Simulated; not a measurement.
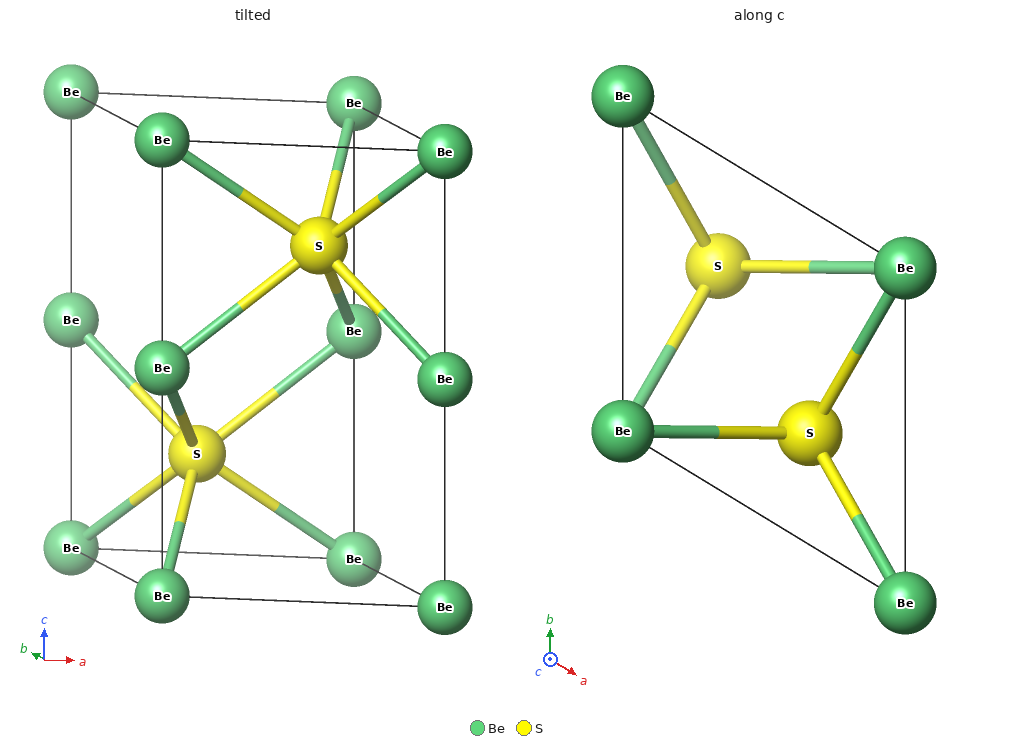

Drawn in the ball-and-stick manner and seen slightly off an axis and along the c axis. One unit cell is framed, with atoms on its boundary repeated.

BeS, a = 3.301 Å, b = 3.344 Å, c = 5.255 Å, α = 90.00°, β = 90.00°, γ = 121.32°. Strictly the space group is P2_1/m (No. 11, within 0.01 Å). It is a distorted form of a primitive hexagonal structure, space group P6_3/mmc (No. 194) within 0.25 Å: nickel arsenide (NiAs) type. The structure was taken from a structure type filled with these elements by a generator (whether the compound takes this form wasn't checked). The cell was then strained or its atoms displaced on purpose. It was run through an electronic-structure code as a DFT input.

This one geometry was computed with an electronic-structure code (DFT, plane waves, PAW) at three levels of theory: HSE06, PBE and r2SCAN. It was relaxed with r2SCAN and then strained.

Which level gives the highest pressure at this volume, and what does that say about its equilibrium volume?

Highest: PBE (0.0 GPa) and r2SCAN (0.2 GPa), which points to the largest equilibrium volume. Lowest, with the smallest volume: HSE06 (-1.6 GPa). Levels within 0.5 GPa of each other can't be told apart.

How does the band gap change with the level of theory?

PBE: a gap of 1.48 eV, indirect; r2SCAN: a gap of 1.83 eV, indirect; HSE06: a gap of 2.29 eV, indirect.

Collect the results in a table.

| level | cutoff (eV) | k-mesh of the run's cell | gap (eV) | pressure (GPa) |
| --- | --- | --- | --- | --- |
| HSE06 | 420 | 6×6×4 | 2.29 | -1.6 |
| PBE | 420 | 12×12×6 | 1.48 | 0.0 |
| r2SCAN | 500 | 12×12×6 | 1.83 | 0.2 |

Gaps are taken on the k-mesh, the band path or extra points of each run.

Wall time of the runs with 4 atoms in the input: PBE single point, 6.3 s; r2SCAN single point, 14 s; HSE06 single point, 60 s. They ran on 4 threads of Arm Neoverse N1. Launch command: `dft run input.yaml --threads 4 --pin off --max-ram 3686MiB --backend cpu --events-out ev --progress --plain --runs-dir out`. Each time covers all that its run computed. The hosts were shared, and the program was a development build.
